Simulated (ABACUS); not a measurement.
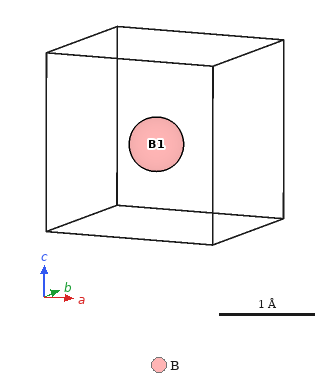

The structure (ball-and-stick view of the cell of the calculation, seen slightly off an axis; atoms are numbered from 1 in the order of the input). An atom can appear more than once, as a periodic image. Near neighbours in the periodic cell (some may lie outside the picture): B has 6 B at 1.86 to 1.91 Å.

# Run report: B, tune calculation (part 1 of 2)

The run: tune calculation of B (1 atom in the cell). Method and program: Kohn-Sham DFT of a periodic cell, RPBE, PseudoDojo NC SR 0.5 PBE standard, no spin polarisation (ABACUS 3.10.1).

The structure was built on a prototype by a generator; it need not be a known phase. It belongs to a series of runs on one base structure; here: mixing_gg0: 1.5.

**Input**
```
INPUT_PARAMETERS
suffix              B
calculation         scf
basis_type          lcao
pseudo_dir          ./
orbital_dir         ./
symmetry            1
dft_functional      GGA_X_RPBE+GGA_C_PBE
ecutwfc             100
pseudo_rcut         7
nspin               1
nbands              6
ks_solver           genelpa
smearing_method     mv
smearing_sigma      0.00734986
scf_thr             1e-07
scf_nmax            60
mixing_type         broyden
mixing_beta         0.7
cal_force           1
cal_stress          1
out_mul             1
mixing_gg0          1.5
```

**File STRU**
```
ATOMIC_SPECIES
B 10.8100 B.upf

NUMERICAL_ORBITAL
B_confined-atom_7au_2s2p1d.orb

LATTICE_CONSTANT
1.8897261246

LATTICE_VECTORS
1.8936780000 0.0233250000 -0.0126100000
0.0233250000 1.8565780000 0.0041840000
-0.0126100000 0.0041840000 1.9062030000

ATOMIC_POSITIONS
Direct

B
0.0
1
0.4503260000 0.4959550000 0.4491870000 1 1 1
```

**File KPT**
```
K_POINTS
0
Gamma
10 10 10 0 0 0
```

Run as:
```bash
OMP_NUM_THREADS=1 mpirun -np 4 abacus > log
```

**The program's output**
```
ABACUS v3.10.1

               Atomic-orbital Based Ab-initio Computation at UStc

 ------------------------------------------------------------------------------------

 READING GENERAL INFORMATION
                           global_out_dir = OUT.B/
                           global_in_card = INPUT
                               pseudo_dir = ./
                              orbital_dir = ./
                                    DSIZE = 4
                                    GSIZE = 1

 READING UNITCELL INFORMATION
                                    ntype = 1
                  lattice constant (Bohr) = 1.88973
              lattice constant (Angstrom) = 1

 READING ATOM TYPE 1
                               atom label = B
                      L=0, number of zeta = 2
                      L=1, number of zeta = 2
                      L=2, number of zeta = 1
             number of atom for this type = 1

                        TOTAL ATOM NUMBER = 1
DIRECT COORDINATES
    atom                   x                   y                   z     mag                  vx                  vy                  vz
taud_B1            0.4503260000        0.4959550000        0.4491870000  0.0000        0.0000000000        0.0000000000        0.0000000000

                          Volume (Bohr^3) = 45.2164
                             Volume (A^3) = 6.70038

 Lattice vectors: (Cartesian coordinate: in unit of a_0)
             +1.89368           +0.023325            -0.01261
            +0.023325            +1.85658           +0.004184
             -0.01261           +0.004184             +1.9062
 Reciprocal vectors: (Cartesian coordinate: in unit of 2 pi/a_0)
            +0.528178         -0.00664364         +0.00350861
          -0.00664364           +0.538712         -0.00122639
          +0.00350861         -0.00122639           +0.524629
 The esolver type has been set to : ksdft_lcao

                PAO radial cut off (Bohr) = 7

 Read in pseudopotential file is B.upf
                     pseudopotential type = NC
          exchange-correlation functional = PBE
                 nonlocal core correction = 1
                        valence electrons = 3
                                     lmax = 1
                           number of zeta = 2
                     number of projectors = 4
                           L of projector = 0
                           L of projector = 0
                           L of projector = 1
                           L of projector = 1
 XC functional updated to : GGA_X_RPBE+GGA_C_PBE
          exchange-correlation functional = GGA_X_RPBE+GGA_C_PBE
     initial pseudo atomic orbital number = 4

 SETUP THE ELECTRONS NUMBER
             electron number of element B = 3
       total electron number of element B = 3
            AUTOSET number of electrons:  = 3
                           occupied bands = 2
                                   NLOCAL = 13
                                   NBANDS = 6
                                   NBANDS = 6
                                   NLOCAL = 13

 SETUP THE PLANE WAVE BASIS
 energy cutoff for charge/potential (unit:Ry) = 400
            fft grid for charge/potential = [ 24, 24, 24 ]
                        fft grid division = [ 3, 3, 3 ]
        big fft grid for charge/potential = [ 8, 8, 8 ]
                                     nbxx = 128
                                     nrxx = 3456

 SETUP PLANE WAVES FOR CHARGE/POTENTIAL
                    number of plane waves = 6113
                         number of sticks = 403

 PARALLEL PW FOR CHARGE/POTENTIAL
     PROC   COLUMNS(POT)             PW
        1            100           1528
        2            101           1529
        3            101           1528
        4            101           1528
 --------------- sum -------------------
        4            403           6113
                            number of |g| = 1370
                                  max |g| = 36.1635
                                  min |g| = 0.290256

----------- Double Check Mixing Parameters Begin ------------
mixing_type: broyden
mixing_beta: 0.7
mixing_gg0: 1.5
mixing_gg0_min: 0.1
mixing_ndim: 8
----------- Double Check Mixing Parameters End ------------

 LATTICE VECTORS: (CARTESIAN COORDINATE: IN UNIT OF A0)
             +1.89368           +0.023325            -0.01261
            +0.023325            +1.85658           +0.004184
             -0.01261           +0.004184             +1.9062
                       right hand lattice = 1
                                   NORM_A = 1.89386
                                   NORM_B = 1.85673
                                   NORM_C = 1.90625
                           ALPHA (DEGREE) = 89.7499
                           BETA  (DEGREE) = 90.7589
                           GAMMA (DEGREE) = 88.5754

 The lattice vectors have been changed (STRU_SIMPLE.cif)

(for optimal symmetric configuration:)
                             BRAVAIS TYPE = 14
                     BRAVAIS LATTICE NAME = 14. Triclinic cell
                                    ibrav = 14
                                    IBRAV = 14
                                  BRAVAIS = TRICLINIC CELL
                       LATTICE CONSTANT A = 3.25878
                                B/A RATIO = 1.30352
                                C/A RATIO = 0.581157
                               COS(ALPHA) = 0.00102125
                                COS(BETA) = 0.57474
                               COS(GAMMA) = 0.777988
Original cell was already a primitive cell.
                        ROTATION MATRICES = 2
              PURE POINT GROUP OPERATIONS = 1
                   SPACE GROUP OPERATIONS = 2
                              POINT GROUP = C_1
                                       C2 = 0
                                       C3 = 0
                                       C4 = 0
                                       C6 = 0
                                       S1 = 0
                                       S3 = 0
                                       S4 = 0
                                       S6 = 0
               POINT GROUP IN SPACE GROUP = S_2

 SETUP K-POINTS
                                    nspin = 1
                   Input type of k points = Monkhorst-Pack(Gamma)
                                   nkstot = 1000
                       right hand lattice = 1
(for reciprocal lattice: )
                             BRAVAIS TYPE = 14
                     BRAVAIS LATTICE NAME = 14. Triclinic cell
                                    ibrav = 14
                       right hand lattice = 1
(for k-lattice: )
                             BRAVAIS TYPE = 14
                     BRAVAIS LATTICE NAME = 14. Triclinic cell
                                    ibrav = 14
                       right hand lattice = 1
                        ROTATION MATRICES = 2
                               nkstot_ibz = 504
K-POINTS REDUCTION ACCORDING TO SYMMETRY
     IBZ    DIRECT_X    DIRECT_Y    DIRECT_Z  WEIGHT  ibz2bz
       1  0.00000000  0.00000000  0.00000000  0.0010       0
       2  0.10000000  0.00000000  0.00000000  0.0020       1
       3  0.20000000  0.00000000  0.00000000  0.0020       2
       4  0.30000000  0.00000000  0.00000000  0.0020       3
       5  0.40000000  0.00000000  0.00000000  0.0020       4
       6  0.50000000  0.00000000  0.00000000  0.0010       5
       7  0.00000000  0.10000000  0.00000000  0.0020      10
       8  0.10000000  0.10000000  0.00000000  0.0020      11
       9  0.20000000  0.10000000  0.00000000  0.0020      12
      10  0.30000000  0.10000000  0.00000000  0.0020      13
      11  0.40000000  0.10000000  0.00000000  0.0020      14
      12  0.50000000  0.10000000  0.00000000  0.0020      15
      13  0.40000000 -0.10000000  0.00000000  0.0020      16
      14  0.30000000 -0.10000000  0.00000000  0.0020      17
      15  0.20000000 -0.10000000  0.00000000  0.0020      18
      16 -0.10000000  0.10000000  0.00000000  0.0020      19
      17  0.00000000  0.20000000  0.00000000  0.0020      20
      18  0.10000000  0.20000000  0.00000000  0.0020      21
      19  0.20000000  0.20000000  0.00000000  0.0020      22
      20  0.30000000  0.20000000  0.00000000  0.0020      23
      21  0.40000000  0.20000000  0.00000000  0.0020      24
      22  0.50000000  0.20000000  0.00000000  0.0020      25
      23  0.40000000 -0.20000000  0.00000000  0.0020      26
      24  0.30000000 -0.20000000  0.00000000  0.0020      27
      25 -0.20000000  0.20000000  0.00000000  0.0020      28
      26 -0.10000000  0.20000000  0.00000000  0.0020      29
      27  0.00000000  0.30000000  0.00000000  0.0020      30
      28  0.10000000  0.30000000  0.00000000  0.0020      31
      29  0.20000000  0.30000000  0.00000000  0.0020      32
      30  0.30000000  0.30000000  0.00000000  0.0020      33
[... 474 further k points ...]

                               nkstot now = 504
[... K-POINTS DIRECT COORDINATES: 504 rows ...]

           k-point number in this process = 504
       minimum distributed K point number = 504
[... stars of the k points ...]

[... K-POINTS CARTESIAN COORDINATES: 504 rows ...]

[... K-POINTS DIRECT COORDINATES: 504 rows ...]

 SETUP PLANE WAVES FOR WAVE FUNCTIONS
     energy cutoff for wavefunc (unit:Ry) = 100
              fft grid for wave functions = [ 24, 24, 24 ]
                    number of plane waves = 1185
                         number of sticks = 135

 PARALLEL PW FOR WAVE FUNCTIONS
     PROC   COLUMNS(POT)             PW
        1             33            296
        2             34            296
        3             34            296
        4             34            297
 --------------- sum -------------------
        4            135           1185

 SET NONLOCAL PSEUDOPOTENTIAL PROJECTORS
 max number of nonlocal projetors among all species is 4

 -------------------------------------------
 SELF-CONSISTENT
 -------------------------------------------

 SETUP SEARCHING RADIUS FOR PROGRAM TO SEARCH ADJACENT ATOMS
                  longest orb rcut (Bohr) = 7
   longest nonlocal projector rcut (Bohr) = 1.22
                     search radius (Bohr) = 16.4
              searching radius is (Bohr)) = 16.4
         searching radius unit is (Bohr)) = 1.89
                         PeriodicBoundary = 1
                        Radius(unit:lat0) = 8.7
                                   glayer = [ 6, 6, 6 ]
                             glayer_minus = [ 5, 5, 5 ]

Find the coordinate range of the input atom(unit:lat0).
                                  min_tau = [ -8.79, -8.49, -8.76 ]
                                  max_tau = [ 10.5, 10.4, 10.5 ]
                                BoxNumber = [ 11, 11, 11 ]
```
